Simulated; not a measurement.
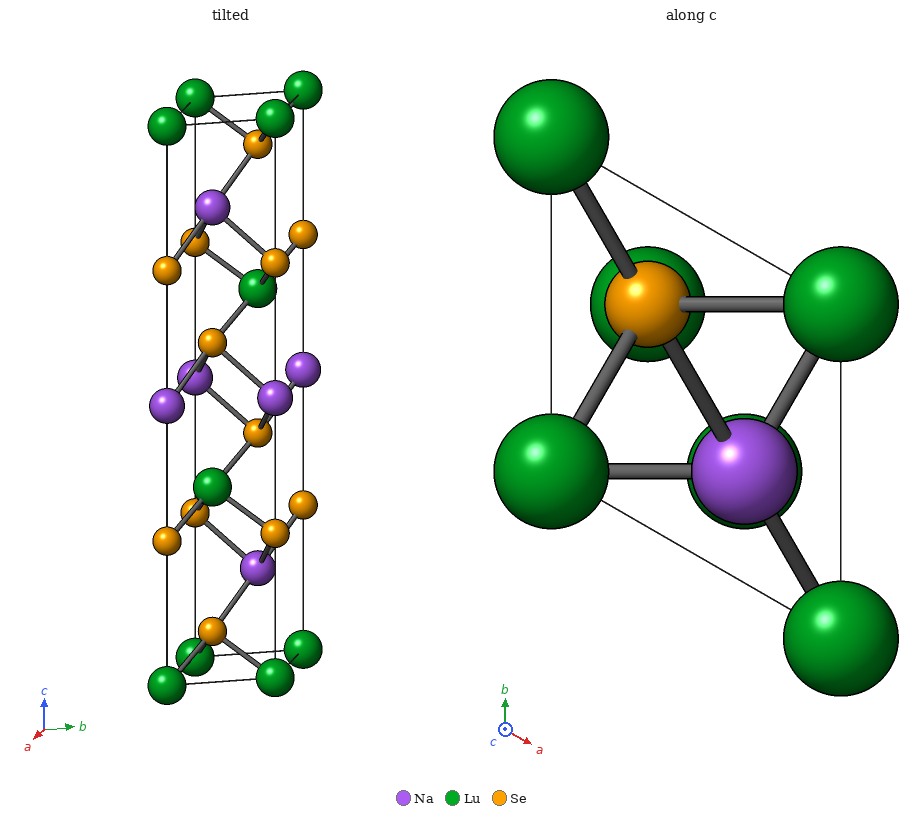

The crystal in a ball-and-stick representation, seen slightly off an axis and along the c axis. The wireframe shows the conventional unit cell.

NaLuSe$_{2}$, α-NaFeO₂ type, space group R-3m (No. 166), a = 4.069 Å, b = 4.069 Å, c = 21.007 Å, α = 90.00°, β = 90.00°, γ = 120.00°. The structure was taken from a structure type filled with these elements by a generator (whether the compound takes this form wasn't checked). Earlier steps of the study may have refined or changed the cell and positions. It went into a calculation with the program.

This one geometry was computed with an electronic-structure code (DFT, plane waves, PAW) at four levels of theory: LDA, r2SCAN, PBEsol and PBE with spin-orbit coupling.

Which level gives the highest pressure at this volume, and what does that say about its equilibrium volume?

Highest: PBE with spin-orbit coupling (-0.1 GPa), which points to the largest equilibrium volume. Lowest, with the smallest volume: LDA (-4.3 GPa). Levels within 0.5 GPa of each other can't be told apart.

How does the band gap change with the level of theory?

PBE with spin-orbit coupling: a gap of 1.77 eV on the k-mesh; LDA: a gap of 1.77 eV on the k-mesh; PBEsol: a gap of 1.83 eV on the k-mesh; r2SCAN: a gap of 2.34 eV on the k-mesh.

Collect the results in a table.

| level | cutoff (eV) | k-mesh of the run's cell | gap (eV) | pressure (GPa) |
| --- | --- | --- | --- | --- |
| LDA | 420 | 10×10×10 | 1.77 | -4.3 |
| r2SCAN | 500 | 10×10×10 | 2.34 | -1.1 |
| PBEsol | 420 | 10×10×10 | 1.83 | -2.3 |
| PBE with spin-orbit coupling | 420 | 10×10×10 | 1.77 | -0.1 |

Gaps are taken on the k-mesh, the band path or extra points of each run.

Wall times with 4 atoms in the input: LDA single point, 18 s; PBEsol single point, 18 s; r2SCAN single point, 54 s; PBE single point with spin-orbit coupling, 3.8 min. They ran on 2 threads of Arm Neoverse V2. Launch command: `dft run input.yaml --threads 2 --pin off --max-ram 2662MiB --backend cpu --events-out ev --progress --plain --runs-dir out`. This isn't a like-for-like benchmark. The hosts were shared, so the times are rough. The program was a development build.
